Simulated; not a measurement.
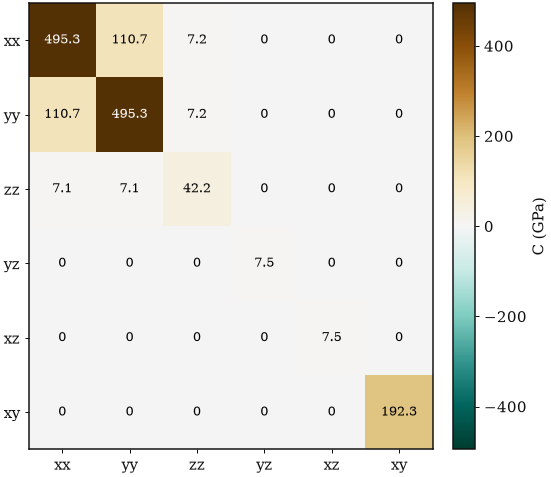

Calculation: elastic stress-strain coefficients at zero temperature from small strains of the given cell, Voigt order xx yy zz yz xz xy, Cartesian axes of the cell vectors; plane waves with PAW datasets, Γ-centred k mesh. Level: PBE with D3(BJ), no spin polarisation.

- wave cutoff: 420 eV
- k mesh: 12×12×4
- occupations: fixed
- ions: relaxed
- strain amplitude: 0.002

The given structure:
```
CELL_PARAMETERS angstrom
2.68698 0.00000 0.00000
-1.34349 2.32699 0.00000
0.00000 0.00000 9.17214
ATOMIC_POSITIONS crystal
Si 0.66667 0.33333 0.10425
Si 0.33333 0.66667 0.60425
O 0.33333 0.66667 0.20406
O 0.00000 0.00000 0.00449
O 0.66667 0.33333 0.70406
O 0.00000 0.00000 0.50449
```

Stiffness matrix in Voigt order for SiO₂, space group P6_3mc (No. 186) (cell built by us, not taken from a database).

All six eigenvalues of the matrix are positive (the least is 7.5 GPa), so the crystal is mechanically stable. Over all directions E runs from 25 to 470 GPa, a ratio of 19, a strong anisotropy. E is 470 GPa along x, 470 GPa along y and 42 GPa along z, and 30 GPa along the body diagonal x + y + z. The Hill averages are K = 90 GPa and G = 59 GPa, Poisson's ratio 0.23; K/G = 1.53.

Time and hardware: the PBE+D3(BJ) elastic-constant run behind this (6 atoms in its input) needed 3.7 min of wall time on one thread of AMD EPYC 9R45 (Zen 5), with a peak memory of 0.6 GiB. Launch command: `dft run input.yaml --threads 1 --pin off --max-ram 2560MiB --backend cpu --events-out ev --progress --plain --runs-dir out`. The host was shared with other jobs. The program was a development build.
